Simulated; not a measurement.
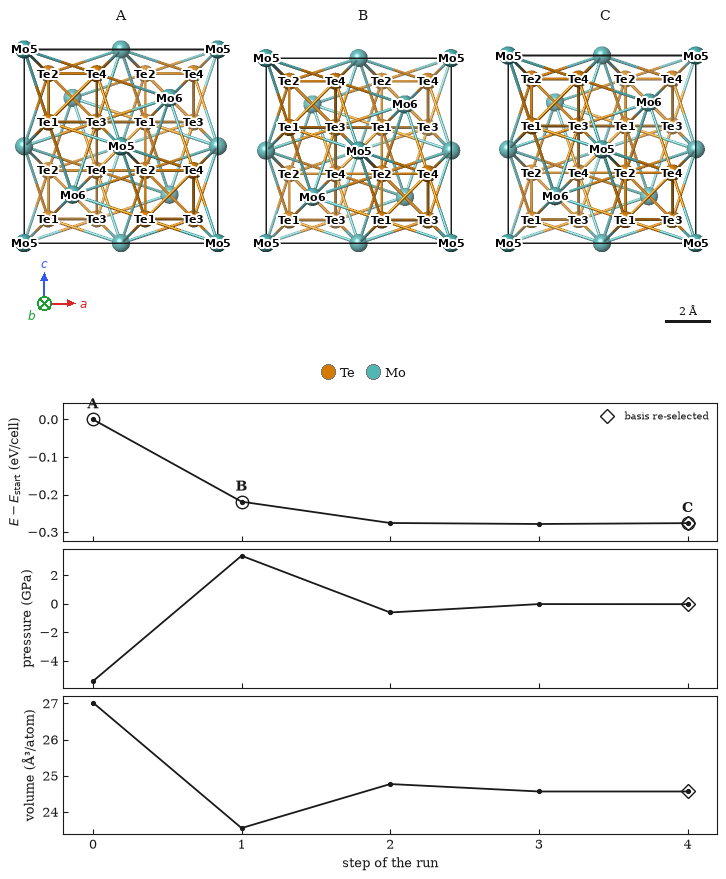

Frames of a relaxation of crystalline Te2Mo (built on the cubic Laves (C15)_227 type) (coarse preliminary run), marked on the history of the run. The picture is a ball-and-stick view of the conventional cell (4 times the calculation's cell), seen along the b axis. Lengths and directions refer to the drawn axes.

Case: cubic Laves (C15) type (Fd-3m, No. 227).

These are results of DFT r2SCAN, scalar-relativistic, plane waves, PAW, not measurements. (plane-wave cutoff 500 eV; k-point mesh 4 × 4 × 4; occupations gaussian; smearing width 0.1 eV; no spin polarisation; cell and atoms relaxed; force threshold 0.04 eV/Å; at most 70 steps)

### Describe the path.

After 3 accepted moves (4 points after the start) the energy has fallen by 0.276 eV per cell of the calculation. All forces vanish by symmetry, so only the cell relaxes. Pressure: −5.43 GPa at the start and −0.03 GPa at the end. At 1 point the geometry stayed and the basis and grid were re-selected for the new cell (energy shift of 2.3 meV per cell of the calculation at most each time). The atoms keep their places relative to the cell (all moves are under 0.005 Å). The volume changes by −9.1 %, with a = b = c 8.656 → 8.385 Å (−3.1 %). Some distances before and after: Te1–Mo5 3.589 → 3.476 Å, Te1–Te2 3.060 → 2.965 Å. The space group stays Fd-3m (No. 227). The run took 58 s on 1 thread of Arm Neoverse V2, with other jobs on the host, peak memory 0.83 GiB. Energy changes below include the shifts from bases selected anew. From step 0 to 1: volume −12.8 %, energy −0.219 eV per cell of the calculation. From step 1 to 4: volume +4.3 %, energy −57.1 meV per cell of the calculation.
